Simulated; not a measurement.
YbO: single-point calculation (part 3 of 3)

Continued. System: YbO (slab, 8 atoms in the cell). Method: DFT PBE, scalar-relativistic, plane waves, PAW, no spin polarisation; cutoff 420 eV, 2×2×1 k-mesh, Gaussian smearing of 0.1 eV. It belongs to a series of runs on one base structure; here: k mesh: [2, 2, 1].

Geometry of the input (Å; fractional positions):
```
3.4071  0.0000  0.0000
-1.7035  2.9506  0.0000
0.0000  0.0000  24.7365
Yb 0.3333  0.6667  0.3032
O  0.6667  0.3333  0.3594
Yb 0.0000  0.0000  0.4157
O  0.3333  0.6667  0.4719
Yb 0.6667  0.3333  0.5281
O  0.0000  0.0000  0.5843
Yb 0.3333  0.6667  0.6406
O  0.6667  0.3333  0.6968
```

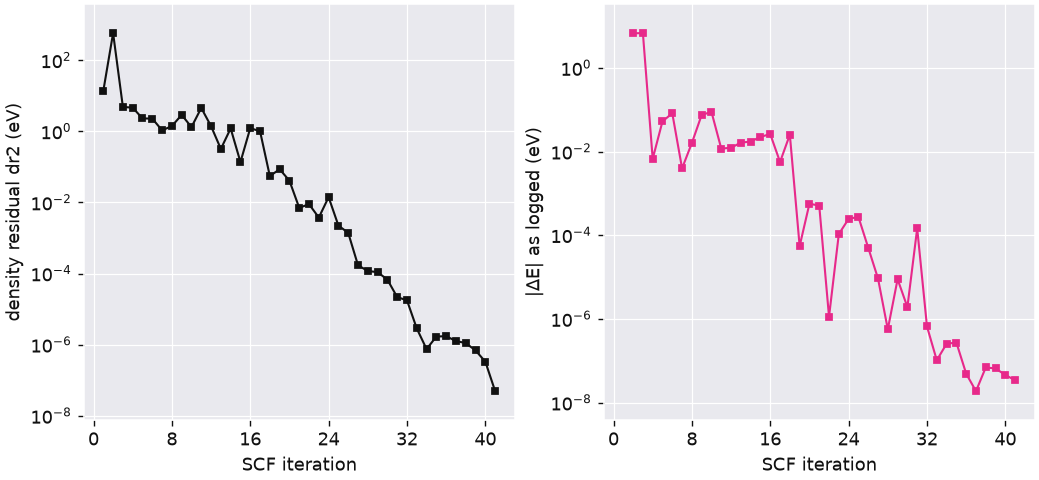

*Convergence of the self-consistent field: density residual dr2 and size of the energy change against the SCF iteration.*

The residual falls unevenly and jumps up by a factor of two or more 7 times on the way down.

```
SCF converged after 41 iterations
Free energy (F): -57458.759823 eV
Harris-Foulkes:  -57458.759823 eV  (|F-HF|=7.71e-10)
Internal energy: -57458.664033 eV  (E = F + TS)
E sigma→0 (E₀):  -57458.711928 eV
Entropy (-TS):   -0.095790 eV (-11.974 meV/atom)
Fermi energy:    4.278657 eV
Dipole field:    D = -0.222957 V/Å  (p = -0.306403 e·Å, saw-weighted, corrected)
Work function:   Φ+ = 8.5103 eV   Φ− = 2.9949 eV
Levels:          The Fermi level and band energies are counted from a zero that moves with the ramp; work functions are not
Vacuum region:   at the solve's end the planar-averaged density reaches 1.42e-5 e/Å³ inside the ramp window [0.9396, 0.0604] (bound 1e-5 e/Å³)
--- Per-component energies (eV) ---
  E_band       = -728.070111
  E_kinetic    = 2142.480573
  E_local      = -186491.466592  (includes V_loc(G=0)·N_el)
  E_nonlocal   = 2340.920909
  E_hartree    = 91062.441490
  E_xc         = -963.130182
  E_vxc        = -1209.621151  (∫ρ·V_xc dr)
  E_paw        = -30016.089672  (= ΣΔE_a)
  E_vpaw       = 375.848879  (= ΣTr[D̂ρ^β])
  E_aug_tail   = 0.009593  (compensation charges beyond the density's cutoff)
  E_efield     = 0.034157  (sawtooth field / dipole correction)
  E_vefield    = -11.095965  (∫n·V_field dr)
  E_ewald      = 64466.135691
  E_smearing   = -0.095790  (= −TS)
  E_closure    = 0.000000  (closes the sum)
  Σ components = -57458.759823   (vs F -57458.759823, Δ=0.00e0)
--- Forces (eV/Å), atoms counted from 1 ---
  atom   1  Yb     0.00000000    -0.00000000     0.46105946
  atom   2  O      0.00000000     0.00000000    -0.22018817
  atom   3  Yb     0.00000000    -0.00000000    -0.09279215
  atom   4  O      0.00000000     0.00000000    -0.01727415
  atom   5  Yb     0.00000000    -0.00000000     0.11797356
  atom   6  O      0.00000000    -0.00000000    -1.03561789
  atom   7  Yb     0.00000000     0.00000000     5.06787393
  atom   8  O      0.00000000    -0.00000000    -4.28098763
  max |Σ_I F_I| component: 4.70e-5 eV/Å
--- Stress (GPa, compression-positive) ---
       -1.681860       0.000000       0.000000
        0.000000      -1.681860      -0.000000
        0.000000      -0.000000      -4.232508
  P = ⅓ Tr σ = -2.5321 GPa (-25.321 kbar)
--- Band table (eV) ---
  k-point 0: bands = ["-47.2221", "-47.1326", "-47.0002", "-46.8038", "-20.2968", "-19.9798", "-19.4506", "-19.3518", "-19.3518", "-19.2121", "-19.2121", "-19.0812", "-19.0812", "-19.0789", "-18.7011", "-18.7011", "-14.9234", "-14.3806", "-13.9021", "-11.1039", "-2.2861", "-1.4866", "-0.7495", "-0.7495", "-0.3961", "-0.3419", "-0.3419", "0.1032", "0.1032", "1.9979", "2.5152", "3.2080", "3.2080", "3.6871", "3.7128", "3.7128", "3.7597", "3.7814", "3.8216", "3.8378", "3.8378", "3.9048", "3.9142", "3.9309", "3.9309", "3.9486", "3.9486", "4.0073", "4.0125", "4.0125", "4.0222", "4.0547", "4.0595", "4.0595", "4.0621", "4.0940", "4.1503", "4.1503", "4.2029", "4.3092", "4.3092", "5.0301", "5.7570", "7.0505", "7.2272", "7.3918", "7.4173", "7.4173", "7.5495", "8.1474", "8.1474", "8.6254"]
  k-point 1: bands = ["-47.1842", "-47.0925", "-46.9643", "-46.7691", "-20.3027", "-20.1152", "-19.9213", "-19.6612", "-19.6220", "-19.5099", "-19.3864", "-19.3635", "-19.3127", "-19.2081", "-18.9497", "-18.8375", "-14.7053", "-14.2662", "-13.8609", "-10.9358", "-2.2288", "-1.4196", "-0.8406", "-0.7556", "-0.6241", "-0.4997", "-0.3721", "-0.1381", "0.0174", "2.5326", "3.1372", "3.2758", "3.6485", "3.6977", "3.7162", "3.7374", "3.7433", "3.7484", "3.7783", "3.8119", "3.8180", "3.8485", "3.8654", "3.8718", "3.8849", "3.8963", "3.8983", "3.9207", "3.9347", "3.9614", "3.9663", "3.9704", "3.9942", "3.9951", "4.0364", "4.0511", "4.0658", "4.0673", "4.1265", "4.1758", "4.3204", "5.0927", "5.3168", "6.3866", "7.4745", "8.1273", "9.1001", "9.3902", "9.8639", "9.8895", "10.4842", "10.5385"]
```

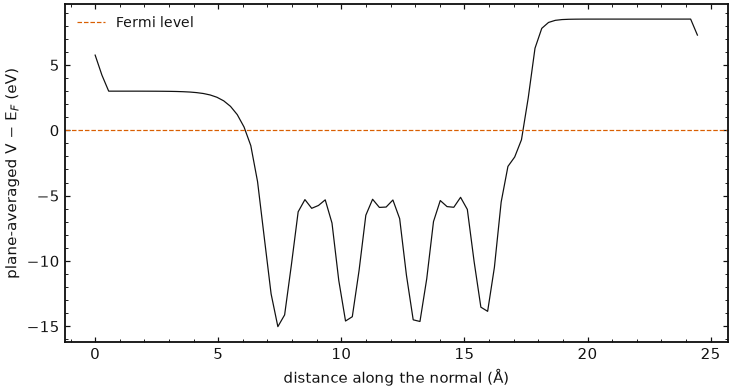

*Plane average of the electrostatic potential energy of an electron across the cell, from the Fermi level.*

The vacuum level lies 8.51 eV above the Fermi level on the upper side and 2.99 eV on the lower.

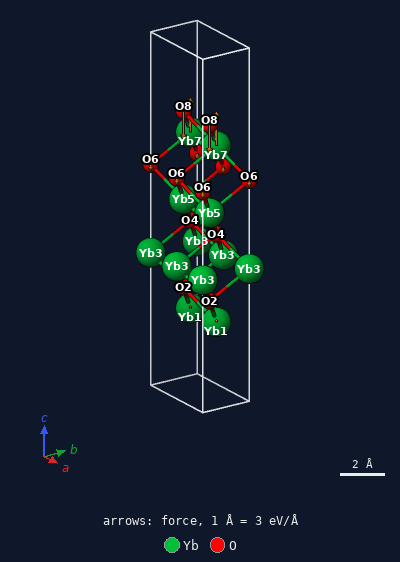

*Forces on the atoms as orange arrows (ball-and-stick view of the 2 × 1 repeat of the cell, with the vacuum cut short, seen slightly off an axis; atoms are numbered from 1 in the order of the input); the smallest are left out.*

The largest act on Yb7 (5.07 eV/Å); O8 (4.28 eV/Å). 

Summary:

| quantity | value |
| --- | --- |
| outcome | converged |
| electrons treated | 120 |
| free energy | −57458.7598 eV |
| work function, top face | 8.51 eV |
| work function, bottom face | 2.99 eV |
| Fermi energy | 4.279 eV |
| gap on the k-point mesh | none (metallic) |
| work function (upper face) | 8.51 eV |
| largest force (length of the vector) | 5.068 eV/Å |
| hardware | 2 threads of Intel Xeon (Sapphire Rapids), 64 GiB of memory available, shared host |
| wall time | 3.9 s (CPU time 6.9 s) |
| peak memory | 0.61 GiB |

Notes:

The program warns: the density in the vacuum is higher than it should be, so vacuum levels may be off. The k-point mesh is coarse for a cell of this size, so the results may not be converged.
